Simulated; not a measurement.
**BiSe$_{2}$: density, localisation and related maps**

```
Bi Se
1.0
     0.00000    6.38829    0.00000
     6.60576    0.00000    0.00000
     0.00000    0.00000   -4.05615
Bi Se
2 4
Direct
  0.50000 0.50000 0.50000
  0.00000 0.00000 0.00000
  0.07965 0.68769 0.50000
  0.92035 0.31231 0.50000
  0.42035 0.18769 0.00000
  0.57965 0.81231 0.00000
```

Space group Pnnm; a cell that goes back to a database of computed crystals (as listed there, or changed since), not necessarily the ambient phase; started from the MgF2-58 prototype, which need not be the ambient phase.

Method: DFT, r2SCAN+rVV10, plane waves, PAW.

In a PAW calculation such maps are meaningful between the atoms, not at the nuclei.

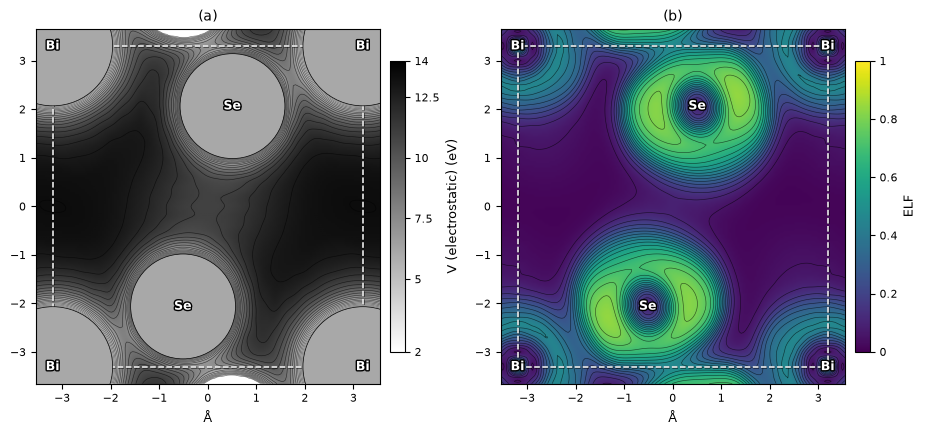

Figure 1. (a) electrostatic potential (local pseudopotential plus Hartree) felt by an electron; (b) electron localisation function on the (001) plane of the conventional cell. Grey discs cover the atomic cores in the potential map.

Question: What do the fields say about this system?

Answer: Atoms in the plane: Bi and Se. Bi–Se (2.96 Å): the ELF is about 0.40 at the midpoint and 0.30 at its lowest between the atoms. The features right at Bi lie inside the PAW spheres, where the map follows smoothed inner orbitals and isn't to be read closely. Outside the cores the potential energy rises away from the atoms and is highest about 2.4 Å from the nearest atoms; its zero is arbitrary.

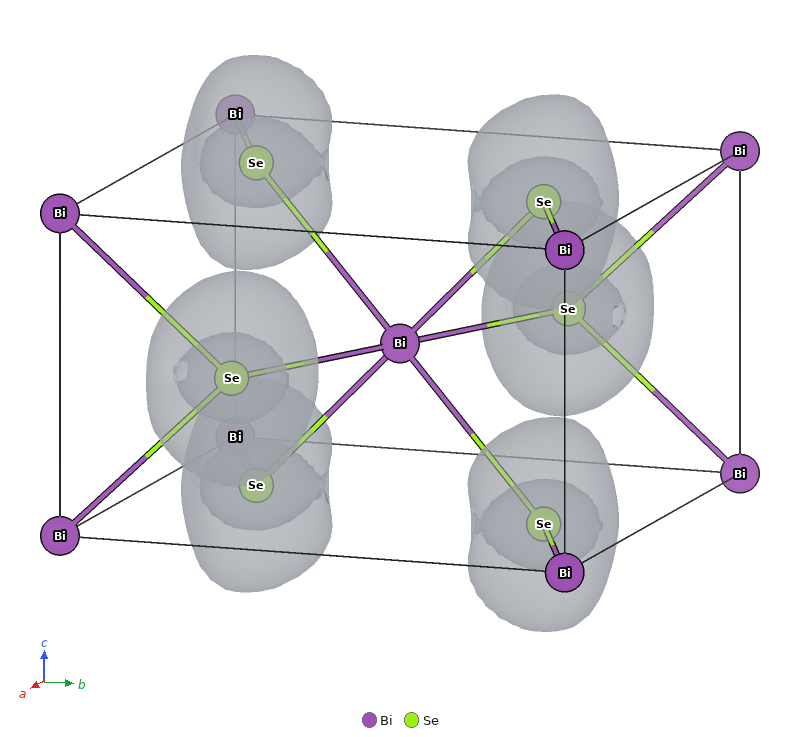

Figure 2. Isosurface of the electron localisation function at 0.7 (grey), seen slightly off an axis. Only the valence region is drawn (cores and ρ < 0.01 e/Å³ removed). Sticks mark near contacts.

Question: What do the ELF domains correspond to?

Answer: The ELF exceeds this value in four regions wrapped around Se (the valence shell of each), counted in one cell of 6 atoms. Regions shared between cells count once. Profiles from the grid: Se–Se (2.68 Å): the ELF is about 0.45 at the midpoint. Bi–Se (2.94 Å): the ELF is about 0.40 at the midpoint.

The r2SCAN+rVV10 relaxation behind this (6 atoms in its input) took 4.6 min (wall time) on 2 threads of Arm Neoverse N1, with a peak memory of 1.1 GiB. Command: `dft run input.yaml --threads 2 --pin off --max-ram 2211MiB --backend cpu --events-out ev --progress --plain --runs-dir out`. The host was shared, and the program was a development build.
